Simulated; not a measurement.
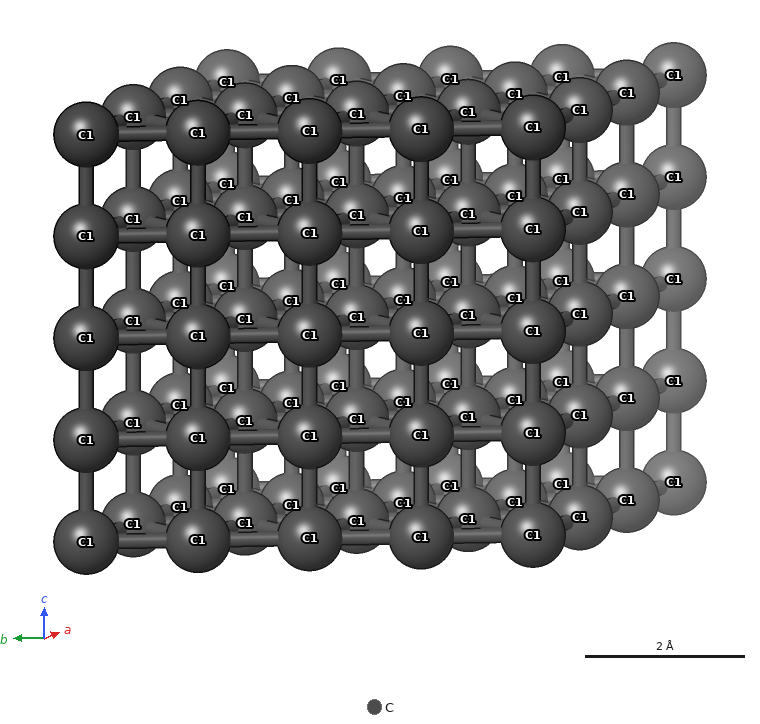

Fig. 1: The input geometry of run A (ball-and-stick view of the cell of the calculation, repeated 3 × 4 × 4, seen at an oblique angle; atoms are numbered from 1 in the order of the input).

## Two runs on C

System: C (1 atom in the cell).
Method of run A: DFT, PBE, all-electron LAPW, scalar-relativistic, no spin polarisation.

Text and figures count atoms from 1; the logs count them from 0 in places.

**Input, run A**
```yaml
crystal:
  lattice:
    - [1.4152296186, 0.0, 0.0]
    - [-0.7076148093, 1.2256248019, 0.0]
    - [0.0, 0.0, 1.3044806519]
  atoms:
    - { symbol: C, position: [0.0, 0.0, 0.0] }
kpoints:
  mp_grid: { grid: [24, 24, 22] }
  band_path:
    path:
      - [0.0, 0.0, 0.0]
      - [0.5, 0.0, 0.0]
      - [0.3333333333, 0.3333333333, 0.0]
      - [0.0, 0.0, 0.0]
      - [0.0, 0.0, 0.5]
      - [0.5, 0.0, 0.5]
      - [0.3333333333, 0.3333333333, 0.5]
      - [0.0, 0.0, 0.5]
      - [0.5, 0.0, 0.5]
    npoints: 8
scf:
  occupations: { method: fermi_dirac, width: 0.1 }
hamiltonian:
  xc: pbe
  pseudopotentials: { kind: all_electron, lapw: { basis_error: 0.001 } }
output:
  forces: true
  stress: true
  eigenvalues: true
  populations: true
  dos: { projected: true, de: 0.2, e_range: [-14, 8] }
```

Command:
```bash
dft run input.yaml --threads 1 --pin off --max-ram 2048MiB --backend cpu --events-out ev --progress --plain --runs-dir out
```

Hardware: 1 thread of Intel Xeon (Sapphire Rapids), 32 GiB of memory available, shared host.

**Output, shortened to warnings, some set-up lines, iterations and results (run A)**
```
Basis set: ecut = 634.7533591717291 eV, 71 PW (Γ), exchange–correlation at level 2
Symmetry: 24 space group operations
k-points: 732 of 12672
Initial density: superposition of atomic densities (chi_scale 0.1, normalization cell)
[...]
SCF iter   1: F=—  HF=-1025.830692 eV  |F-HF|=—  |Δ(HF+E_count)|=         —  Δρ=2.46e-1  dr2=3.99e-1  ethr=6.66e-3  ⟨swp⟩=2.0  Hψ=40165  notcnv=0
SCF iter   2: F=—  HF=-1025.674503 eV  |F-HF|=—  |Δ(HF+E_count)|=   1.56e-1  Δρ=1.10e-1  dr2=7.99e-2  ethr=6.66e-3  ⟨swp⟩=2.1  Hψ=15289  notcnv=0  defer=1
SCF iter   3: F=—  HF=-1025.643109 eV  |F-HF|=—  |Δ(HF+E_count)|=   3.14e-2  Δρ=3.57e-3  dr2=7.44e-5  ethr=1.25e-6  ⟨swp⟩=2.7  Hψ=26376  notcnv=0
SCF iter   4: F=—  HF=-1025.643110 eV  |F-HF|=—  |Δ(HF+E_count)|=         —  Δρ=1.57e-4  dr2=1.06e-7  ethr=1.24e-6  ⟨swp⟩=2.0  Hψ=12235  notcnv=0
SCF iter   5: F=-1025.643110 eV  HF=-1025.643110 eV  |F-HF|=9.08e-10  |Δ(HF+E_count)|=   1.15e-7  Δρ=1.72e-5  dr2=9.63e-10  ethr=1.77e-9  ⟨swp⟩=2.6  Hψ=13032  notcnv=0
SCF 1 converged in 5 iterations: F = -1025.643110 eV  dr2 = 9.63e-10
NSCF: frozen V_eff on 65 k-points
SCF converged after 5 iterations
Free energy (F): -1025.643110 eV
Harris-Foulkes:  -1025.643110 eV  (|F-HF|=9.08e-10)
Internal energy: -1025.640284 eV  (E = F + TS)
E sigma→0 (E₀):  -1025.641697 eV
Entropy (-TS):   -0.002827 eV (-2.827 meV/atom)
Fermi energy:    40.819380 eV
--- Per-component energies (eV) ---
  E_band       = -363.336402
  E_kinetic    = 1090.121954
  E_xc         = -159.171018
  E_electrostatic = -1956.591220  (all electrons and nuclei)
  E_smearing   = -0.002827  (= −TS)
  E_closure    = 0.000000  (closes the sum)
  E_atoms      = -1027.632824  (free atoms, spherical and without spin; not in F)
  Σ components = -1025.643110   (vs F -1025.643110, Δ=0.00e0)
  Basis errors (estimates in eV, not in F): energy 5.5e-4 per atom: plane waves 5.1e-4 (3.0e-4 summed), levels above the bands 6.7e-223, relativity 2.2e-8, radial functions 4.1e-5, core shells 0.0e0; eigenvalues (radial functions only) 3.0e-5; not estimated: angular momenta, meshes, grids; target …
--- Forces (eV/Å), atoms counted from 1 ---
  atom   1  C      0.00000000    -0.00000000     0.00000000
  max |Σ_I F_I| component: 3.29e-32 eV/Å
--- Stress (GPa, compression-positive) ---
     1628.482399      -0.000000       0.000000
        0.000000    1628.482399       0.000000
        0.000000       0.000000    1628.748967
  P = ⅓ Tr σ = 1628.5713 GPa (16285.713 kbar)
--- Löwdin populations: 1 site ---
  site symbol       q [e]
     0      C      5.9714
  spilling = 0.004766 (of n_electrons = 6.000000)
```

The input of run B differs as follows (lines with − go, lines with + come):
```diff
-  mp_grid: { grid: [24, 24, 22] }
+  mp_grid: { grid: [24, 24, 22], shift: [0.5, 0.5, 0.5] }
+  convergence: { dr2_threshold: 1.0e-09 }
-  dos: { projected: true, de: 0.2, e_range: [-14, 8] }
```

Predict how the results change.

The free energy of run B is 5.6 meV per atom lower, which comes mainly from the change of mesh; a solver setting shouldn't move a converged energy. The pressure goes from 1628.57 to 1629.22 GPa. The SCF takes 6 iterations against 5. The irreducible k-points go from 732 to 1716. On the same kind of shared host run B took about 2.3 times as long.

**Output, shortened to warnings, some set-up lines, iterations and results (run B)**
```
Warning: crystal.symmetry: narrowed to the stabiliser of the k-point mesh — unitary ops 24 → 8; excluded 16 operations that carry a point of the 24×24×22 mesh (shift [0.5, 0.5, 0.5]) off the mesh (the run samples exactly the mesh kpoints.mp_grid names, as under crystal.symmetry.detect: false, and its converged state has the mesh's symmetry, not the crystal's; ε∞, the Born charges and the force …
Basis set: ecut = 634.7533591717291 eV, 71 PW (Γ), exchange–correlation at level 2
Symmetry: 8 space group operations
k-points: 1716 of 12672
Initial density: superposition of atomic densities (chi_scale 0.1, normalization cell)
[...]
SCF iter   1: F=—  HF=-1025.837188 eV  |F-HF|=—  |Δ(HF+E_count)|=         —  Δρ=2.46e-1  dr2=4.01e-1  ethr=6.69e-3  ⟨swp⟩=2.0  Hψ=94221  notcnv=0
SCF iter   2: F=—  HF=-1025.680325 eV  |F-HF|=—  |Δ(HF+E_count)|=   1.57e-1  Δρ=1.11e-1  dr2=8.04e-2  ethr=6.69e-3  ⟨swp⟩=2.1  Hψ=35688  notcnv=0
SCF iter   3: F=—  HF=-1025.648754 eV  |F-HF|=—  |Δ(HF+E_count)|=   3.16e-2  Δρ=3.58e-3  dr2=7.58e-5  ethr=1.27e-6  ⟨swp⟩=2.7  Hψ=61708  notcnv=0
SCF iter   4: F=—  HF=-1025.648755 eV  |F-HF|=—  |Δ(HF+E_count)|=         —  Δρ=1.58e-4  dr2=1.14e-7  ethr=1.26e-6  ⟨swp⟩=2.0  Hψ=28545  notcnv=0
SCF iter   5: F=—  HF=-1025.648755 eV  |F-HF|=—  |Δ(HF+E_count)|=   1.11e-7  Δρ=2.05e-5  dr2=1.46e-9  ethr=1.90e-9  ⟨swp⟩=2.6  Hψ=30300  notcnv=0
SCF iter   6: F=-1025.648755 eV  HF=-1025.648755 eV  |F-HF|=2.77e-11  |Δ(HF+E_count)|=   1.39e-9  Δρ=1.08e-6  dr2=3.56e-12  ethr=2.43e-11  ⟨swp⟩=2.6  Hψ=29956  notcnv=0
SCF 1 converged in 6 iterations: F = -1025.648755 eV  dr2 = 3.56e-12
NSCF: frozen V_eff on 65 k-points
SCF converged after 6 iterations
Free energy (F): -1025.648755 eV
Harris-Foulkes:  -1025.648755 eV  (|F-HF|=2.77e-11)
Internal energy: -1025.645556 eV  (E = F + TS)
E sigma→0 (E₀):  -1025.647155 eV
Entropy (-TS):   -0.003198 eV (-3.198 meV/atom)
Fermi energy:    40.698335 eV
--- Per-component energies (eV) ---
  E_band       = -363.334635
  E_kinetic    = 1090.154660
  E_xc         = -159.174844
  E_electrostatic = -1956.625372  (all electrons and nuclei)
  E_smearing   = -0.003198  (= −TS)
  E_closure    = 0.000000  (closes the sum)
  E_atoms      = -1027.632824  (free atoms, spherical and without spin; not in F)
  Σ components = -1025.648755   (vs F -1025.648755, Δ=0.00e0)
  Basis errors (estimates in eV, not in F): energy 5.5e-4 per atom: plane waves 5.1e-4 (3.0e-4 summed), levels above the bands 2.3e-224, relativity 2.2e-8, radial functions 4.2e-5, core shells 0.0e0; eigenvalues (radial functions only) 2.3e-5; not estimated: angular momenta, meshes, grids; target …
--- Forces (eV/Å), atoms counted from 1 ---
  atom   1  C      0.00000000     0.00000000     0.00000000
  max |Σ_I F_I| component: 0.00e0 eV/Å
--- Stress (GPa, compression-positive) ---
     1619.047481     -13.621426       0.000000
      -13.621426    1603.318813       0.000000
        0.000000       0.000000    1665.282517
  P = ⅓ Tr σ = 1629.2163 GPa (16292.163 kbar)
--- Löwdin populations: 1 site ---
  site symbol       q [e]
     0      C      5.9717
  spilling = 0.004718 (of n_electrons = 6.000000)
```

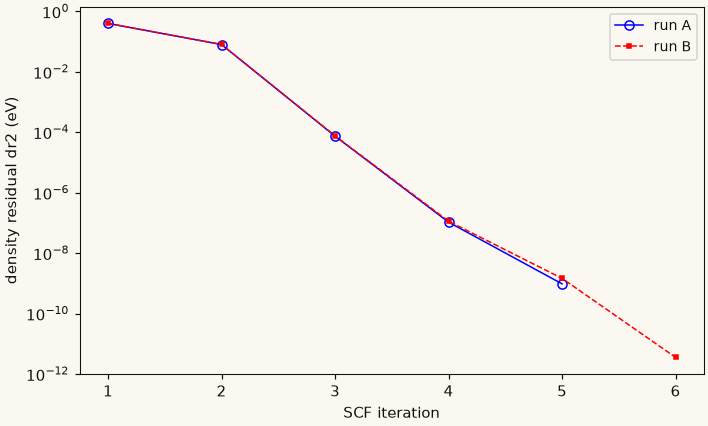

Fig. 2: Convergence of the two runs: density residual dr2 against the SCF iteration. Run A takes 5 iterations in all, and run B takes 6.

**The two runs side by side**

| quantity | run A | run B |
| --- | --- | --- |
| outcome | converged | converged |
| free energy per atom (eV) | −1025.6431 | −1025.6488 |
| energy per atom, smearing taken to zero (eV) | −1025.6417 | −1025.6472 |
| pressure (GPa) | 1628.57 | 1629.22 |
| largest force (eV/Å) | 0.000 | 0.000 |
| SCF iterations | 5 | 6 |
| irreducible k-points | 732 | 1716 |
| plane waves at Γ | 71 | 71 |
| wall time (shared host) | 14 s | 33 s |

For both runs: The cell is under a pressure of 1629 GPa at this level, so it is not at its volume of zero pressure. For run B: Warnings: the k-point mesh lowers the symmetry that the run can use.
